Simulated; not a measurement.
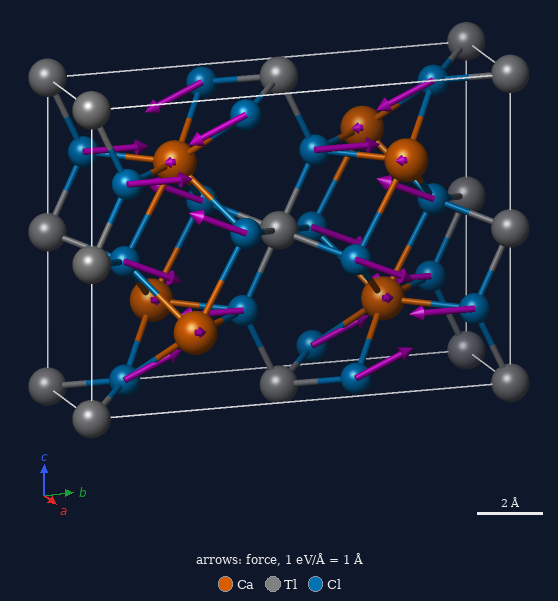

Starting geometry of crystalline CaTlCl3 (built on the NaFeF3-63 type type) with the computed forces as purple arrows. Style: ball-and-stick. Shown: the conventional cell (2 times the calculation's cell), slightly off an axis. Lengths and directions refer to the drawn axes.

These are results of an electronic-structure code, DFT, PBEsol, plane waves, PAW, not measurements.

Input
```yaml
crystal:
  lattice:
    - [2.1023332, -6.85634624, 0.0]
    - [2.1023332, 6.85634624, 0.0]
    - [0.0, 0.0, 9.88968985]
  atoms:
    - { symbol: Ca, position: [0.24833173, 0.75166827, 0.75] }
    - { symbol: Ca, position: [0.75166827, 0.24833173, 0.25] }
    - { symbol: Tl, position: [0.0, 0.0, 0.0] }
    - { symbol: Tl, position: [0.0, 0.0, 0.5] }
    - { symbol: Cl, position: [0.91420705, 0.08579295, 0.75] }
    - { symbol: Cl, position: [0.08579295, 0.91420705, 0.25] }
    - { symbol: Cl, position: [0.36843838, 0.63156162, 0.05809459] }
    - { symbol: Cl, position: [0.63156162, 0.36843838, 0.94190541] }
    - { symbol: Cl, position: [0.36843838, 0.63156162, 0.44190541] }
    - { symbol: Cl, position: [0.63156162, 0.36843838, 0.55809459] }
kpoints:
  mp_grid: { grid: [6, 6, 2] }
hamiltonian:
  xc: pbesol
scf:
  occupations: { method: fermi_dirac, width: 0.03 }
relax:
  f_tol: 0.01
  cell: {}
  max_steps: 120
```

Command:
```bash
dft run input.yaml --threads 4 --pin off --max-ram 4608MiB --backend cpu --events-out ev --progress --plain --runs-dir out
```

What follows when this structure is relaxed?

It isn't relaxed: the largest force vector, on Cl atoms, is 2.14 eV/Å. The atoms end up moving mostly along the starting forces (cosine between the two patterns 0.98). The energy falls by 371 meV per atom in 6 accepted moves (7 points after the start). The largest force component goes from 2.1 to 0.0072 eV/Å. Pressure: 1.07 GPa at the start and 0.00 GPa at the end. The SCF was repeated once at an unchanged geometry on a basis and grid sized afresh for the cell, which shifted the energy by less than 0.05 meV per atom at most. The largest moves relative to the cell, 0.59 Å, are those of Cl5 and Cl6. Cl6 goes along −b. Largest moves by element: Cl 0.59 Å, Ca 0.08 Å. Tl stays in place. The volume changes by −3.4 %, with a 4.205 → 3.785 Å (−10.0 %), b 13.713 → 14.862 Å (+8.4 %), c 9.890 → 9.791 Å (−1.0 %). Near-neighbour distances that change, for instance: Ca1–Cl10 3.254 → 2.798 Å, Ca1–Cl5 3.097 → 2.726 Å, Tl3–Cl5 2.738 → 3.076 Å, Tl3–Cl7 2.829 → 3.157 Å. Among the angles between lasting bonds that change: Tl3–Cl5–Tl4 129.1° → 105.4°, Cl7–Ca2–Cl9 121.0° → 129.2°, Ca1–Cl5–Tl3 108.4° → 115.8°. The space group stays Cmcm (No. 63).

Run time: the PBEsol relaxation behind this (10 atoms in its input) took 1.7 min of wall time on 4 threads of AMD EPYC (Zen 3), with a peak memory of 0.95 GiB. The host was shared, and the program was a development build.
